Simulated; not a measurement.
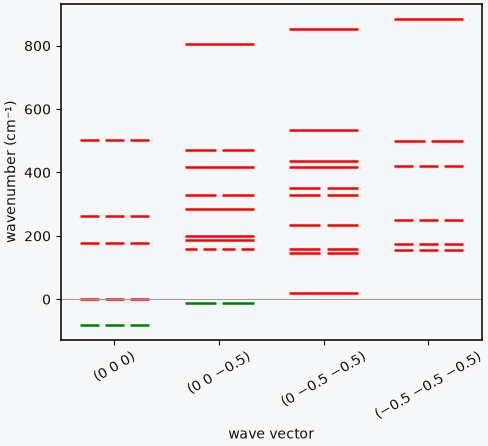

Figure. Phonon frequencies at several wave vectors (in fractions of the reciprocal vectors of the given cell) for KTaO₃, space group Pm-3m (No. 221) (cell built by us, not taken from a database). Imaginary frequencies are drawn as negative.

Imaginary modes appear at (0 0 0) and (0 0 −0.5), the softest at 81.1i cm⁻¹, so the structure is dynamically unstable. The highest mode among the wave vectors computed lies at 884.7 cm⁻¹, at (−0.5 −0.5 −0.5) (at the zone centre itself the field of polar modes is left out).

How it was computed, with an electronic-structure code: harmonic phonon frequencies at the irreducible points of a q mesh with atoms at rest in the given cell, q in fractions of the reciprocal cell vectors, no long-range term at q = 0, imaginary frequencies are negative, the first points where there are many; plane waves with PAW datasets. Level: PBE, no spin polarisation.

```
      setting            value
  wave cutoff           420 eV
       k mesh            8×8×8
  occupations            fixed
     pressure            0 GPa
phonon method  linear response
       q mesh            2×2×2
```

Structure:
```yaml
crystal:
  lattice:
    - [4.02438, 0.00000, 0.00000]
    - [0.00000, 4.02438, 0.00000]
    - [0.00000, 0.00000, 4.02438]
  atoms:
    - { symbol: K, position: [0.50000, 0.50000, 0.50000] }
    - { symbol: Ta, position: [0.00000, 0.00000, 0.00000] }
    - { symbol: O, position: [0.50000, 0.00000, 0.00000] }
    - { symbol: O, position: [0.00000, 0.50000, 0.00000] }
    - { symbol: O, position: [0.00000, 0.00000, 0.50000] }
```

Limits of the calculation: vibrations at or below zero.

The PBE phonon run behind this took 8 min of wall time on one thread of Intel Xeon at 2.7 GHz, with a peak memory of 1.3 GiB. The command was `dft run input.yaml --threads 1 --pin off --max-ram 2560MiB --backend cpu --events-out ev --progress --plain --runs-dir out`. The host was shared, so the time is rough. The program was a development build.
